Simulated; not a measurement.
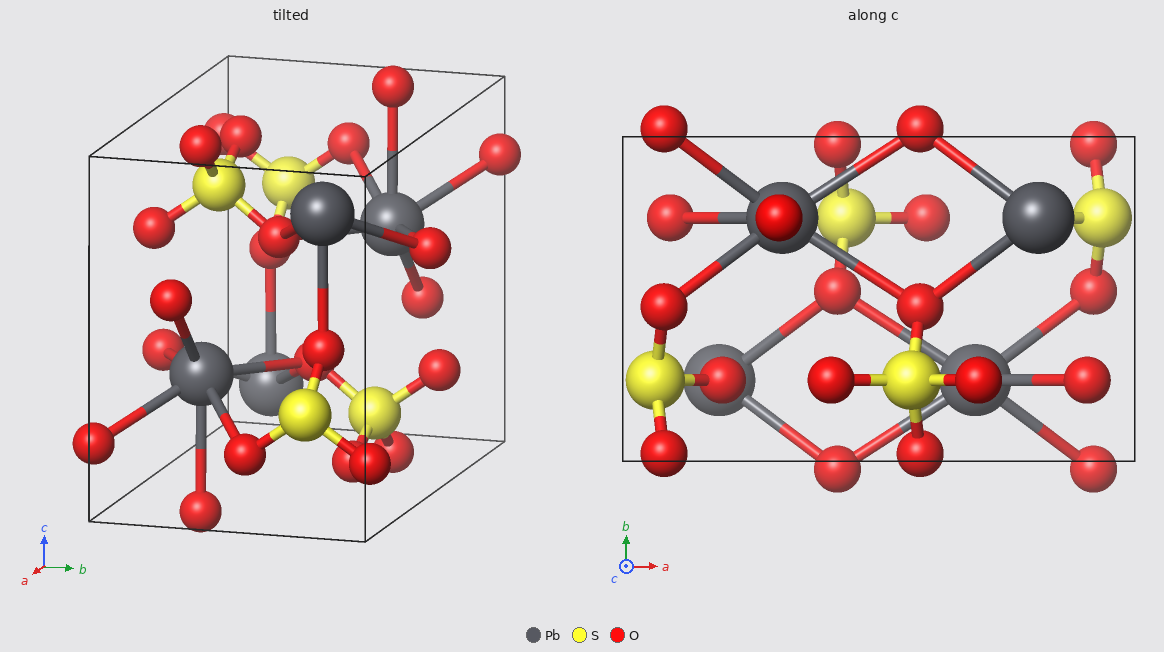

The figure gives a ball-and-stick picture of the atoms, viewed slightly off an axis and along the c axis. One conventional unit cell is outlined, and atoms on its boundary appear in each equivalent place.

### Find the formula by counting the atoms in the cell.

PbSO$_{4}$. The cell holds 4 Pb, 4 S, 16 O, counting shared atoms by their share.

### State the lattice type.

Primitive orthorhombic.

Origin of the cell: a structure as deposited in the Crystallography Open Database. Earlier steps of the study may have refined or changed the cell and positions. It went into a calculation with the program.

Timing: the run behind this (24 atoms in its input) took 2.3 min of wall time on 4 threads of Intel Xeon 6975P-C (Granite Rapids). The host was shared, so the time is rough. The program was a development build.
